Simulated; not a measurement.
## How much does Rh in Cu(111), 2x2 scatter?

Aim: the resistance that Rh in Cu(111), 2x2 adds to the host.

Program: an electronic-structure code. Level of theory: plane-wave DFT, PBE, PAW files; ballistic transport by layer matching (Landauer), zero bias, in the first sound run; inputs show where later runs differ. Results are calculated unless marked as measured.

## 1. The structure

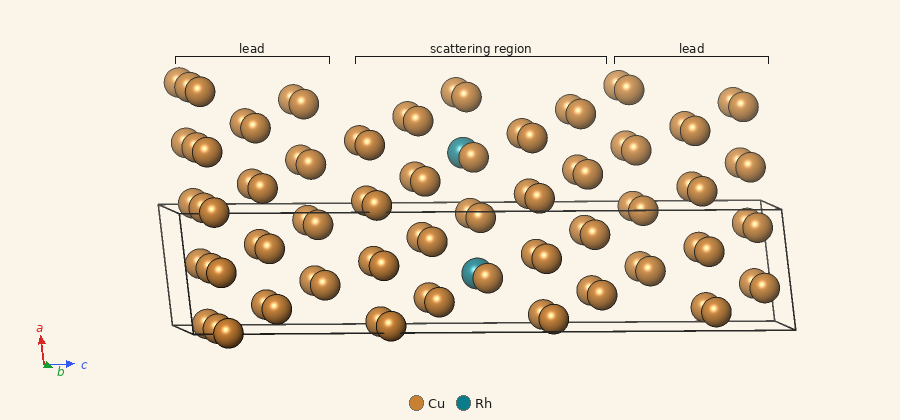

Start, viewed from the side, with the c axis across the page; copper orange, rhodium blue. 2×1×1 cells are drawn. Some periodic images of atoms are drawn too.

The cell holds 44 atoms: 43 Cu and 1 Rh. Cell: a = 5.112 Å, b = 5.112 Å, c = 23.005 Å, α = 86.8°, β = 93.2°, γ = 120.0°. It derives from Cu. Regions: lead, 24 atoms (24 Cu); scattering region, 20 atoms (19 Cu and 1 Rh). The structure is stacked along c, and the current runs across the ab planes.

## 2. Transmission at ideal sites

The defect sits in one plane of the supercell, all atoms on ideal sites; the layers about the cell's end are the lead. The mesh across the current, 12×12, is finer than the density's, because channels open and close sharply across the zone. Energies from -0.1 to 0.1 eV in steps of 0.05 eV are too few for the program's thermal sum, so it prints no conductance; for a metal the transmission near the Fermi level serves, at a fraction of the cost.

Input file input.yaml:

```yaml
crystal:
  lattice:
    - [5.1123254594, 0.0, 0.0]
    - [-2.5561627297, 4.4274037203, 0.0]
    - [-1.2780813649, 0.73790062, 22.9580794202]
  atoms:
    - { symbol: Cu, position: [0.0075757576, 0.9924242424, 0.0454545455] }
    - { symbol: Cu, position: [0.0075757576, 0.4924242424, 0.0454545455] }
    - { symbol: Cu, position: [0.5075757576, 0.9924242424, 0.0454545455] }
    - { symbol: Cu, position: [0.5075757576, 0.4924242424, 0.0454545455] }
    - { symbol: Cu, position: [0.1893939394, 0.3106060606, 0.1363636364] }
    - { symbol: Cu, position: [0.1893939394, 0.8106060606, 0.1363636364] }
    - { symbol: Cu, position: [0.6893939394, 0.3106060606, 0.1363636364] }
    - { symbol: Cu, position: [0.6893939394, 0.8106060606, 0.1363636364] }
    - { symbol: Cu, position: [0.3712121212, 0.1287878788, 0.2272727273] }
    - { symbol: Cu, position: [0.3712121212, 0.6287878788, 0.2272727273] }
    - { symbol: Cu, position: [0.8712121212, 0.1287878788, 0.2272727273] }
    - { symbol: Cu, position: [0.8712121212, 0.6287878788, 0.2272727273] }
    - { symbol: Cu, position: [0.053030303, 0.946969697, 0.3181818182] }
    - { symbol: Cu, position: [0.053030303, 0.446969697, 0.3181818182] }
    - { symbol: Cu, position: [0.553030303, 0.946969697, 0.3181818182] }
    - { symbol: Cu, position: [0.553030303, 0.446969697, 0.3181818182] }
    - { symbol: Cu, position: [0.2348484848, 0.2651515152, 0.4090909091] }
    - { symbol: Cu, position: [0.2348484848, 0.7651515152, 0.4090909091] }
    - { symbol: Cu, position: [0.7348484848, 0.2651515152, 0.4090909091] }
    - { symbol: Cu, position: [0.7348484848, 0.7651515152, 0.4090909091] }
    - { symbol: Rh, position: [0.4166666667, 0.0833333333, 0.5] }
    - { symbol: Cu, position: [0.4166666667, 0.5833333333, 0.5] }
    - { symbol: Cu, position: [0.9166666667, 0.0833333333, 0.5] }
    - { symbol: Cu, position: [0.9166666667, 0.5833333333, 0.5] }
    - { symbol: Cu, position: [0.0984848485, 0.9015151515, 0.5909090909] }
    - { symbol: Cu, position: [0.0984848485, 0.4015151515, 0.5909090909] }
    - { symbol: Cu, position: [0.5984848485, 0.9015151515, 0.5909090909] }
    - { symbol: Cu, position: [0.5984848485, 0.4015151515, 0.5909090909] }
    - { symbol: Cu, position: [0.2803030303, 0.2196969697, 0.6818181818] }
    - { symbol: Cu, position: [0.2803030303, 0.7196969697, 0.6818181818] }
    - { symbol: Cu, position: [0.7803030303, 0.2196969697, 0.6818181818] }
    - { symbol: Cu, position: [0.7803030303, 0.7196969697, 0.6818181818] }
    - { symbol: Cu, position: [0.4621212121, 0.0378787879, 0.7727272727] }
    - { symbol: Cu, position: [0.4621212121, 0.5378787879, 0.7727272727] }
    - { symbol: Cu, position: [0.9621212121, 0.0378787879, 0.7727272727] }
    - { symbol: Cu, position: [0.9621212121, 0.5378787879, 0.7727272727] }
    - { symbol: Cu, position: [0.1439393939, 0.8560606061, 0.8636363636] }
    - { symbol: Cu, position: [0.1439393939, 0.3560606061, 0.8636363636] }
    - { symbol: Cu, position: [0.6439393939, 0.8560606061, 0.8636363636] }
    - { symbol: Cu, position: [0.6439393939, 0.3560606061, 0.8636363636] }
    - { symbol: Cu, position: [0.3257575758, 0.1742424242, 0.9545454545] }
    - { symbol: Cu, position: [0.3257575758, 0.6742424242, 0.9545454545] }
    - { symbol: Cu, position: [0.8257575758, 0.1742424242, 0.9545454545] }
    - { symbol: Cu, position: [0.8257575758, 0.6742424242, 0.9545454545] }
kpoints:
  mp_grid: { grid: [5, 5, 1] }
hamiltonian:
  xc: pbe
scf:
  occupations: { method: fermi_dirac, width: 0.1 }
output:
  transmission: { leads: [[0, 4]], kmesh: [12, 12], e_range: [-0.1, 0.1], de: 0.05 }
  write_potential: true
  write_density: true
  volumetric_format: npy
  elf: true
```

The run is started by

```sh
dft run input.yaml --threads 8 --pin off --max-ram 15360MiB --backend cpu --events-out ev --progress --plain --runs-dir out
```

Numbers of over 12 decimals in the logs are rounded to 6 here.

The log of the run:

```text
Engine: dft, aarch64-unknown-linux-gnu
Pseudopotentials: kind: paw
Pseudopotential: Cu, paw, valence charge 19, recommended cutoff 420 eV (normal), Cu.paw
Pseudopotential: Rh, paw, valence charge 17, recommended cutoff 420 eV (normal), Rh.paw
Functional definition: PBE
  parameter kappa = 0.804
  parameter beta = 0.066725
  exchange = pbe_x(kappa = kappa, mu = beta*pi^2/3)
  correlation = pbe_c(beta = beta)
Crystal: 44 atoms, lattice volume = 519.641 Å³
Basis set: ecut = 420 eV, 10219 PW (Γ)
Bands: 501, of which v1, the nominal top of the filled ones, is band 417 counted from 1 (416 counted from 0)
Symmetry: 4 space group operations
Space group: C2/m (ITA 12), of the structure as read, at distance tolerance 8.0e-5 Å
k-points: 9 of 25
Non-local potential: Cu, projectors of the file, l = 0: 3, l = 1: 2, l = 2: 3, l = 3: 1
Non-local potential: Rh, projectors of the file, l = 0: 3, l = 1: 2, l = 2: 2, l = 3: 1
PAW form: soft (Blöchl's): semilocal exchange-correlation on the pseudo side does not see the compensation charge
PAW one-centre angular grid: Cu, 590 points (default); XC on 64 Gauss nodes
PAW one-centre angular grid: Rh, 590 points (default); XC on 64 Gauss nodes
Initial density: superposition of atomic densities (neutral atoms: chi_scale 0, normalization atom), corrected by the library's trained network
Initial wavefunctions: pseudopotential atomic-orbital guess
Functional: x = pbe(κ = 0.804, μ = 0.219515), c = pbe(β = 0.066725)
SCF iter   1: F=—  HF=-291285.263792 eV  |F-HF|=—  |Δ(HF+E_count)|=         —  Δρ=3.75e-3  dr2=8.80e-1  ethr=1.77e-3  ⟨swp⟩=5.0  Hψ=14254  notcnv=0  defer=280
preconditioner: auto → Kerker (q_TF=auto, 2.952 Å⁻¹)  [metal: Δε(μ)=0.010 eV  Ē_g=10.072 eV  σ=0.100 eV  W_gap=0.02  n_scr=240 (ndim 8)  ℏωp=35.8 eV  f_vac=0.000  D(μ)=18.03/eV (n_scr^D=130)]
SCF iter   2: F=—  HF=-291285.260405 eV  |F-HF|=—  |Δ(HF+E_count)|=   3.39e-3  Δρ=1.45e-3  dr2=3.67e-1  ethr=1.06e-4  ⟨swp⟩=1.0  Hψ=5193  notcnv=0  defer=418
SCF iter   3: F=—  HF=-291285.256992 eV  |F-HF|=—  |Δ(HF+E_count)|=   3.41e-3  Δρ=1.17e-3  dr2=1.32e-1  ethr=4.40e-5  ⟨swp⟩=1.0  Hψ=3959  notcnv=0  defer=418
SCF iter   4: F=—  HF=-291285.255229 eV  |F-HF|=—  |Δ(HF+E_count)|=   1.76e-3  Δρ=4.12e-4  dr2=1.03e-2  ethr=1.58e-5  ⟨swp⟩=1.0  Hψ=3959  notcnv=0  defer=418
SCF iter   5: F=—  HF=-291285.255109 eV  |F-HF|=—  |Δ(HF+E_count)|=   1.20e-4  Δρ=1.28e-4  dr2=5.28e-4  ethr=1.24e-6  ⟨swp⟩=2.3  Hψ=4631  notcnv=0  defer=418
SCF iter   6: F=—  HF=-291285.255168 eV  |F-HF|=—  |Δ(HF+E_count)|=   5.89e-5  Δρ=9.12e-5  dr2=1.33e-4  ethr=6.33e-8  ⟨swp⟩=2.2  Hψ=5830  notcnv=0  defer=418
SCF iter   7: F=—  HF=-291285.255156 eV  |F-HF|=—  |Δ(HF+E_count)|=   1.15e-5  Δρ=2.68e-5  dr2=1.39e-5  ethr=1.59e-8  ⟨swp⟩=2.9  Hψ=6016  notcnv=0  defer=418
SCF iter   8: F=—  HF=-291285.255062 eV  |F-HF|=—  |Δ(HF+E_count)|=   9.49e-5  Δρ=9.75e-6  dr2=1.60e-6  ethr=1.66e-9  ⟨swp⟩=2.6  Hψ=6292  notcnv=0  defer=418
SCF iter   9: F=—  HF=-291285.255061 eV  |F-HF|=—  |Δ(HF+E_count)|=   8.40e-8  Δρ=3.14e-6  dr2=1.22e-7  ethr=1.92e-10  ⟨swp⟩=2.2  Hψ=6163  notcnv=0  defer=418
SCF iter  10: F=-291285.255061 eV  HF=-291285.255061 eV  |F-HF|=3.63e-8  |Δ(HF+E_count)|=   1.19e-8  Δρ=2.90e-6  dr2=2.79e-8  ethr=1.20e-11  ⟨swp⟩=8.3  Hψ=16625  notcnv=0
SCF 1 converged in 10 iterations: F = -291285.255061 eV  dr2 = 2.79e-8
  greatest PAW one-centre occupation: 1.000 electrons in one spin orbital (limit 2), on the Cu atom at site 25 (counted from 0), in its partial waves of l = 0
transmission: 135 of 1290 steps passed
transmission: 261 of 1290 steps passed
[...]
transmission: 1290 of 1290 steps passed
SCF converged after 10 iterations
Free energy (F): -291285.255061 eV
Harris-Foulkes:  -291285.255061 eV  (|F-HF|=3.63e-8)
Internal energy: -291284.665691 eV  (E = F + TS)
E sigma→0 (E₀):  -291284.960376 eV
Entropy (-TS):   -0.589371 eV (-13.395 meV/atom)
Fermi energy:    16.933325 eV
--- Per-component energies (eV) ---
  E_band       = -15452.032424
  E_kinetic    = 13474.740236
  E_local      = -175631.965379  (includes V_loc(G=0)·N_el)
  E_nonlocal   = 17109.751695
  E_hartree    = 77265.825683
  E_xc         = -4076.564121
  E_vxc        = -5253.214836  (∫ρ·V_xc dr)
  E_paw        = -75081.752162  (= ΣΔE_a)
  E_vpaw       = -19683.024705  (= ΣTr[D̂ρ^β])
  E_aug_tail   = 0.013576  (compensation charges beyond the density's cutoff)
  E_ewald      = -144344.715219
  E_smearing   = -0.589371  (= −TS)
  E_closure    = -0.000000  (closes the sum)
  Σ components = -291285.255061   (vs F -291285.255061, Δ=0.00e0)
--- Band table (eV; the first three rows and the last of 9) ---
  k-point 0: bands = [... 413 lower, 16.8693, 16.8693, 17.2418, 17.3104, 17.5652, 17.6094, 17.6548, 17.6723, ... 80 higher]
  k-point 1: bands = [... 413 lower, 16.7325, 16.7568, 16.7885, 16.8833, 16.9394, 17.0427, 17.0834, 17.1434, ... 80 higher]
  k-point 2: bands = [... 413 lower, 16.7319, 16.7408, 16.7542, 16.8530, 16.9337, 17.0354, 17.2733, 17.3781, ... 80 higher]
  k-point 8: bands = [... 413 lower, 16.7196, 16.7572, 16.8534, 16.8682, 16.9936, 17.0200, 17.1368, 17.1431, ... 80 higher]
--- Transmission ---
  basis      : 199 plane waves across, 30 finite elements along
  points     : 43, standing for a mesh of 12 x 12
  energies   : 5 from -0.100000 to 0.100000 eV about the Fermi level, 0.050000 eV apart; the leads are filled to 0.000000 eV, and channels, transmission and decay are at 0.000000 eV
  crystal 0  : Cu4, at the sites [0, 4], period 2.0871 Å, over 20.87 Å; its Hamiltonian steps by up to 3.9 meV
    offset         : up to 0.0000 Å between an atom of the period and one for which it stands
    channels       : 3.145833e0 a spin
    conductance    : none, the energies end too early or step too widely for 300 K: set another output.transmission.e_range or a lower de, or, where they end at an eighth of basis.ecutwfc, a higher one
  junction   : crystal 0 to crystal 0, 0.70 to 21.57 Å
    transmission   : 2.596667e0 a spin
    conductance    : none, the energies end too early or step too widely for 300 K: set another output.transmission.e_range or a lower de, or, where they end at an eighth of basis.ecutwfc, a higher one
```

Elapsed: 3.7 min, on 8 threads of Arm Neoverse V1, shared host; peak memory 8.7 GiB.

In the SCF lines HF is the Harris–Foulkes energy and dr2 the Hartree energy of the density residual, in eV; the loop may stop once dr2 is under the threshold and the program's other checks hold. Hψ counts applications of the Hamiltonian.

Numbers from this step:

```
free energy                                    : -291285.2551 eV
energy at zero smearing                        : -291284.9604 eV
Fermi energy                                   : 16.93 eV
cell area                                      : 22.63 Å²
transmission per spin nearest the Fermi level  : 2.597
open channels per spin nearest the Fermi level : 3.146
step of the lead's potential                   : 3.9 meV
```

Per spin. Table of transmission, zone mean by energy, zero at the Fermi level:

| energy (eV) | transmission, zone mean |
| --- | --- |
| -0.1000 | 2.49 |
| -0.0500 | 2.55 |
| 0.0000 | 2.60 |
| 0.0500 | 2.65 |
| 0.1000 | 2.66 |

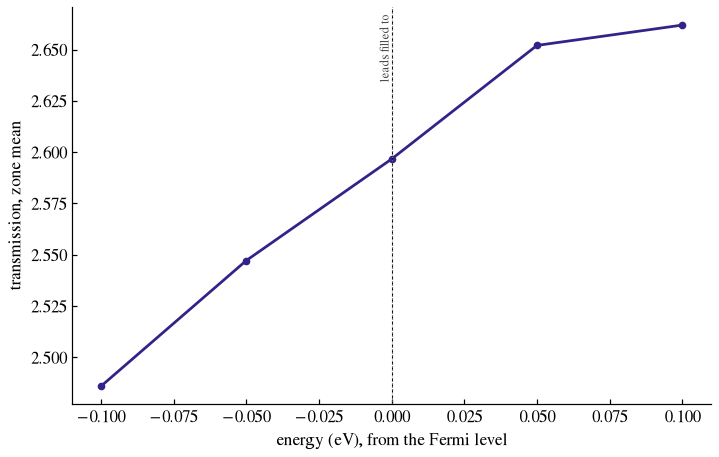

Transmission, zone mean, plotted against energy.

Per spin. Table of open channels, zone mean, lead by energy, zero at the Fermi level:

| energy (eV) | open channels, zone mean, lead |
| --- | --- |
| -0.1000 | 3.15 |
| -0.0500 | 3.15 |
| 0.0000 | 3.15 |
| 0.0500 | 3.15 |
| 0.1000 | 3.12 |

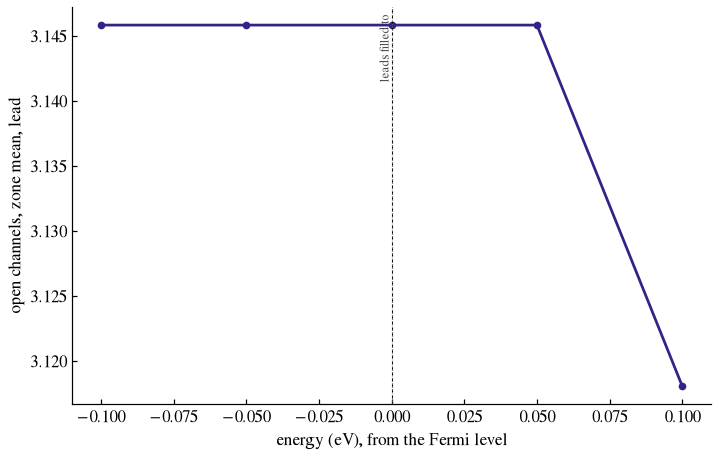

Open channels, zone mean, lead, plotted against energy.

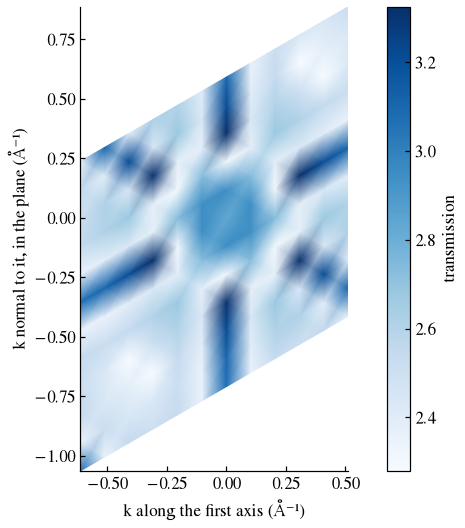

Transmission over k1 and k2. At 0.0000 eV from the Fermi level.

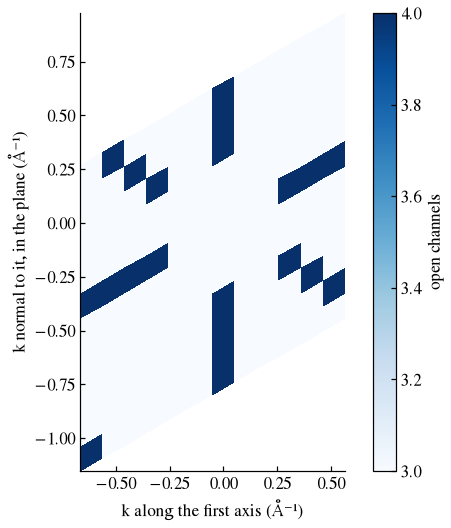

Open channels over k1 and k2. At 0.0000 eV from the Fermi level.

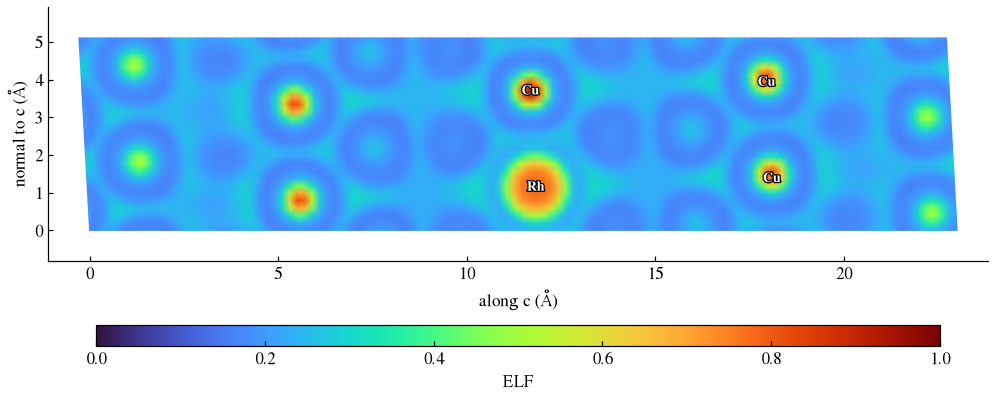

ELF in the ca plane at fractional y = 0.083, with atoms of Rh and Cu within 0.2 Å of it. It is the smooth field of the valence electrons, not physical close to the nuclei. The map starts off the cell's origin, so that atoms lie inside it.

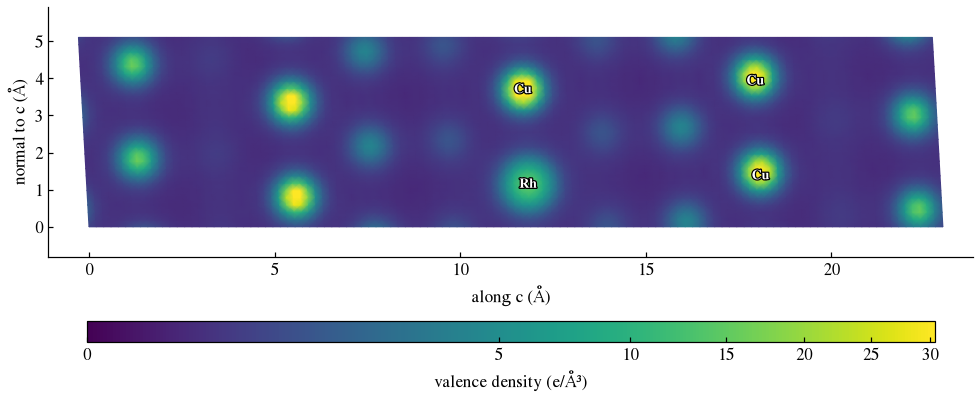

Valence density in the ca plane at fractional y = 0.083, with atoms of Rh and Cu within 0.2 Å of it. It is the smooth field of the valence electrons, not physical close to the nuclei. The map starts off the cell's origin, so that atoms lie inside it. The colour scale is stretched toward low values.

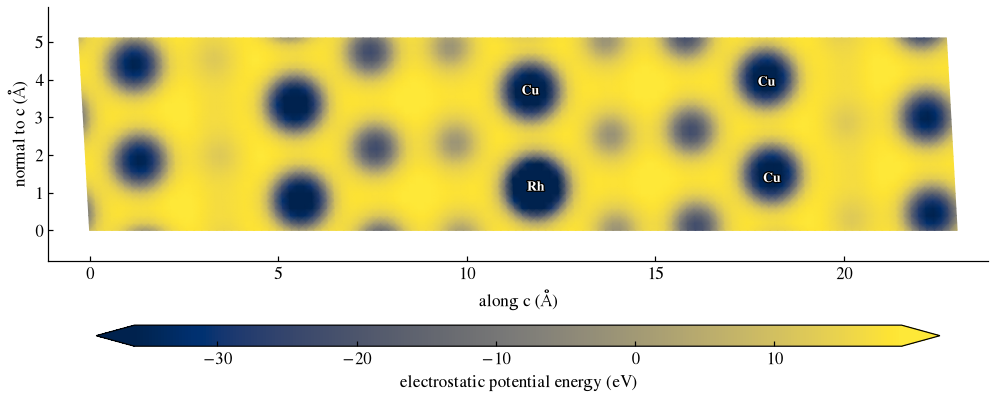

Electrostatic potential energy in the ca plane at fractional y = 0.083, with atoms of Rh and Cu within 0.2 Å of it. With pseudopotentials it is smooth inside the atoms' cores, unlike the true potential. The map starts off the cell's origin, so that atoms lie inside it.

Over the solved energies the transmission per spin lies between 2.49 and 2.66, out of 3.14 channels of the lead on average (up to 3.15).

## 3. Resistance at ideal sites

This step: plane-wave DFT, PBE, PAW files; ballistic transport by layer matching (Landauer), zero bias; area resistance of the defect plane and resistivity an atomic per cent.

This step gave:

```
area resistance                                                                                 : 0.1955 fΩ m²
T over the leads' mean channel count                                                            : 0.8261
resistivity per at.% scaled from this dense plane, with the factor 3/4 for isotropic scattering : 2.811 µΩ cm
```

Averaged over the energies near the Fermi level, 82.6 % of the channels pass, which makes 0.196 fΩ m².

By hand, with T and the leads' channels N averaged over the energies near the Fermi level: RA = A (h/2e²)(1/T − 1/N) = 22.63×10⁻²⁰ m² × 12 906 Ω × (1/2.599 − 1/3.146) = 0.196 fΩ m². Per atomic per cent: RA × A / V_atom × 0.01 × 3/4 = 2.81 µΩ cm, with the host's V_atom = 11.81 Å³.

(Part 1 of 3 ends here.)

[Logs are printed without paths, hosts, clocks, repeated set-up lines and the standing remarks that a program may print on its own settings, such as how far it seeks lower states.]

[Hosts, paths, dates, database ids (printed as entryN), source tags and the programs' standing remarks are cut or masked in the printed files.]
